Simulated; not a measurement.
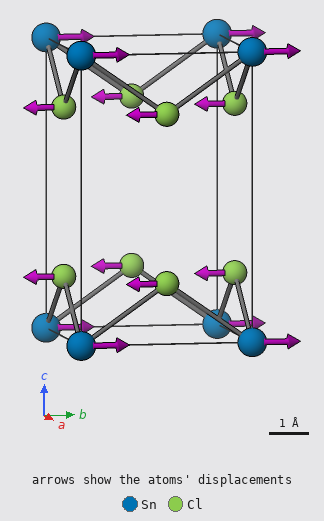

One vibrational mode of a crystal of SnCl4 (a generated structure) at the zone centre. Displacements are drawn as purple arrows; their common scale and sign are arbitrary. The picture is a ball-and-stick view of the cell of the calculation, seen slightly off an axis.

Method: DFT PBE, scalar-relativistic, plane waves, PAW. (plane-wave cutoff 420 eV; k-point mesh 8 × 8 × 6; occupations fermi dirac; smearing width 0.15 eV; no spin polarisation)

The frequencies depend somewhat on the k-mesh and the smearing.

**What mode is this, and where does it lie in the spectrum?**

This is the E_u mode (doubly degenerate; one member of the set is drawn) at 38i cm⁻¹, optical level 2 of 8, counted from below, infrared-active by symmetry. The Sn sublattice moves against the Cl sublattice, along b; it stretches the shortest Cl–Sn bonds (2.74 Å); the kinetic energy is shared as Sn 54 %, Cl 46 %. The crystal is a metal, so free carriers screen the infrared response. The frequency is imaginary, so the structure is unstable against this distortion. Freezing in the drawn pattern lowers the space group from P4/mmm to Pmm2 (No. 25).

The PBE phonon run behind this took 7.6 min (wall time) on one thread of Intel Xeon Platinum 8488C (Sapphire Rapids), with a peak memory of 1.3 GiB. Launch command: `dft run input.yaml --threads 1 --pin off --max-ram 2048MiB --backend cpu --events-out ev --progress --plain --runs-dir out`. The host was shared, and the program was a development build.
